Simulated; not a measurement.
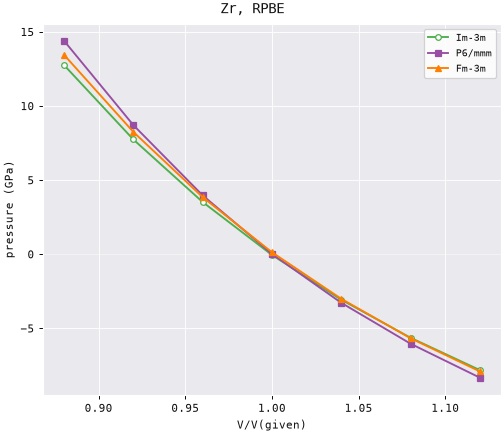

The figure shows the pressure against V/V(given), with one curve for each structure, for Zr.

Computed with an electronic-structure code: plane-wave DFT, scalar-relativistic PAW made under PBE with cores redone for the functional, no dispersion; the given relaxed cell is scaled uniformly, energy at zero smearing counts from the unscaled cell, pressure at the given Fermi-Dirac smearing is positive in compression. Level: RPBE, no spin polarisation.

wave cutoff 420 eV; smearing width 0.1 eV.

Settings that differ: Im-3m: k mesh 14×14×14; P6/mmm: k mesh 8×8×11; Fm-3m: k mesh 13×13×13; V(given) differs: Im-3m 23.53 Å³/atom, P6/mmm 23.68 Å³/atom, Fm-3m 23.82 Å³/atom.

The numbers behind the figure:

Im-3m:
| V/V(given) | pressure (GPa) |
| --- | --- |
| 0.88 | 12.75 |
| 0.92 | 7.73 |
| 0.96 | 3.51 |
| 1.00 | −0.06 |
| 1.04 | −3.08 |
| 1.08 | −5.65 |
| 1.12 | −7.83 |

P6/mmm:
| V/V(given) | pressure (GPa) |
| --- | --- |
| 0.88 | 14.39 |
| 0.92 | 8.70 |
| 0.96 | 3.96 |
| 1.00 | 0.01 |
| 1.04 | −3.29 |
| 1.08 | −6.05 |
| 1.12 | −8.34 |

Fm-3m:
| V/V(given) | pressure (GPa) |
| --- | --- |
| 0.88 | 13.44 |
| 0.92 | 8.24 |
| 0.96 | 3.84 |
| 1.00 | 0.12 |
| 1.04 | −3.02 |
| 1.08 | −5.68 |
| 1.12 | −7.92 |

Cost: 21 timed runs behind this (RPBE equation of state) took 0.62 to 3.1 s of wall time each (median 1.1 s), on 2 threads of various Arm Neoverse and Intel Xeon processors. The hosts were shared, so the times are rough. The program was a development build.
